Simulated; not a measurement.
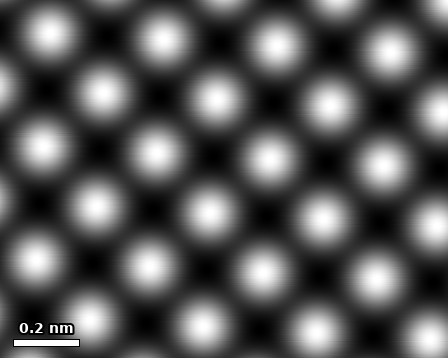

Z-contrast image of a crystal. Simulation: incoherent imaging, intensity Z^1.6 per atom, probe width 1.30 Å, thin sample. The probe carries 25 % of its weight in a tail 2.5 times as wide. The display is stretched by a gamma of 0.8; percentages refer to the linear signal. A slight drift was added.

Measure the repeat of the pattern.

The pattern repeats on a square net with a repeat of 2.5 Å.

What is the plane group of the image?

p4mm: fourfold points with mirror lines through them along the axes and the diagonals.

How many columns does the smallest repeating cell hold, and how many levels of brightness?

1 column in the primitive cell of 6.3 Å², all of one brightness.

The crystal is Ru (Pm-3m, No. 221) seen along [001]. Structure: the input geometry of an electronic-structure calculation (not necessarily at equilibrium); the starting structure was generated, so it need not be a known form of this composition.

The calculation behind this took 6.2 s (wall time) on one thread of Intel Xeon Platinum 8259CL (Skylake/Cascade Lake). The host was shared, and the program was a development build.
